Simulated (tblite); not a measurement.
# MoSe$_{2}$: single-point calculation

- system: MoSe$_{2}$ (P6₃/mmc, 6 atoms in the cell)
- method: GFN2-xTB tight binding on a periodic cluster of cells at the zone centre (tblite 0.8.0)

The structure was built on a prototype by a generator. The geometry comes from this level: r2scan-rvv10 (a point of a series of volumes). It belongs to a series of runs on one base structure; here: volume +12%.

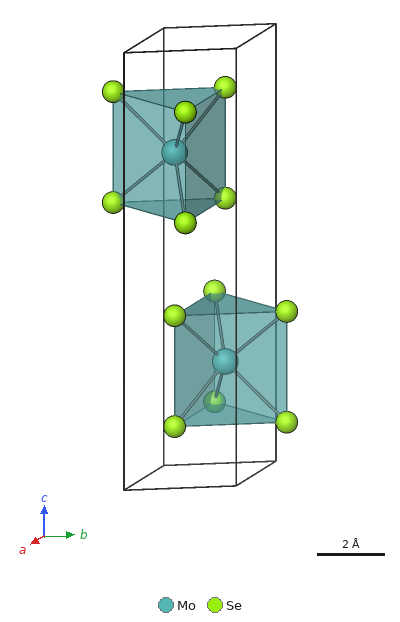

**Figure 1.** The structure (polyhedral view of the cell of the calculation, seen slightly off an axis; polyhedra are completed across the faces of the cell).

Input
```python
import json
from ase import Atoms
from ase.build import make_supercell
from ase.units import Bohr, GPa, Hartree
from tblite.interface import Calculator

atoms = Atoms(['Mo', 'Mo', 'Se', 'Se', 'Se', 'Se'],
              cell=[[3.43265065, 0.0, 0.0], [-1.71632532, 2.97276266, 0.0], [0.0, 0.0, 13.5916969]],
              scaled_positions=[[0.333333333, 0.666666667, 0.25], [0.666666667, 0.333333333, 0.75], [0.666666667, 0.333333333, 0.376631423], [0.666666667, 0.333333333, 0.123368577], [0.333333333, 0.666666667, 0.876631423], [0.333333333, 0.666666667, 0.623368577]],
              pbc=True)
cluster = make_supercell(atoms, [[3, 0, 0], [0, 3, 0], [0, 0, 1]])
calc = Calculator('GFN2-xTB', cluster.numbers, cluster.positions / Bohr, lattice=cluster.cell[:] / Bohr, periodic=cluster.pbc)
calc.set('temperature', 0.02 / Hartree)
calc.set('max-iter', 150)
res = calc.singlepoint()
levels = res.get('orbital-energies') * Hartree
nv = round(res.get('orbital-occupations').sum() / 2)
cells = len(cluster) // len(atoms)
out = {'energy_per_cell': res.get('energy') * Hartree / cells, 'homo': levels[nv - 1], 'lumo': levels[nv],
       'stress': (-res.get('virial') * Hartree / cluster.get_volume() / GPa).tolist(), 'charges': res.get('charges')[:len(atoms)].tolist(), 'electrons': 2 * nv / cells}
json.dump(out, open('results.json', 'w'))
for key, value in out.items():
    print(key, value)
```

Run on 1 thread of Arm Neoverse N1, 98 GiB of memory available, shared host.

Launch command:
```bash
python run.py
```

The program's output
```
------------------------------------------------------------
  cycle        total energy    energy error   density error
------------------------------------------------------------
      1     -144.4897633447  -1.4481873E+02   3.9444564E-01
      2     -93.30379250258   5.1185971E+01   1.1949734E+00
      3     -150.3729508046  -5.7069158E+01   4.3551489E-01
      4     -152.7306337366  -2.3576829E+00   3.2531430E-01
      5     -154.6770091004  -1.9463754E+00   1.6818579E-01
      6     -155.1704083783  -4.9339928E-01   4.3493375E-02
      7     -155.1556220564   1.4786322E-02   4.2348746E-02
      8     -155.1847071539  -2.9085097E-02   1.7500720E-02
      9     -155.1884684875  -3.7613337E-03   7.4125162E-03
     10     -155.1884202868   4.8200739E-05   5.1281472E-03
     11     -155.1887829783  -3.6269151E-04   1.9717094E-03
     12     -155.1887941168  -1.1138506E-05   1.4970674E-03
     13     -155.1888086405  -1.4523683E-05   5.3683338E-04
     14     -155.1888124915  -3.8509624E-06   4.0533609E-04
     15     -155.1888125829  -9.1410016E-08   1.4488813E-04
     16     -155.1888126655  -8.2646125E-08   8.8554173E-05
     17     -155.1888127118  -4.6333838E-08   3.0676411E-05
     18     -155.1888127316  -1.9767128E-08   9.8442752E-06
------------------------------------------------------------

 total:                                   7.321 sec
energy_per_cell -469.2114099892449
homo -8.842638859592919
lumo -7.863149928019969
stress [[-5.146517396598161, -3.0732747179339094e-05, 4.188631255830047e-07], [-3.073274717939213e-05, -5.146552748886333, -2.41827268878172e-07], [4.188631256742955e-07, -2.4182726884289686e-07, -5.901666545052176]]
charges [-0.007887236720030444, -0.00788723674394376, 0.0039439790592517825, 0.003945254856494338, 0.003945254858532831, 0.0039439790613355966]
electrons 36.0
```

Summary

| quantity | value |
| --- | --- |
| outcome | converged |
| space group (tolerance 0.01 Å) | P6₃/mmc (194) |
| electrons treated | 36 |
| total energy | −469.2114 eV |
| band gap | 0.98 eV |
| pressure | −5.40 GPa |
| wall time | 8.3 s |
| peak memory | 0.12 GiB |
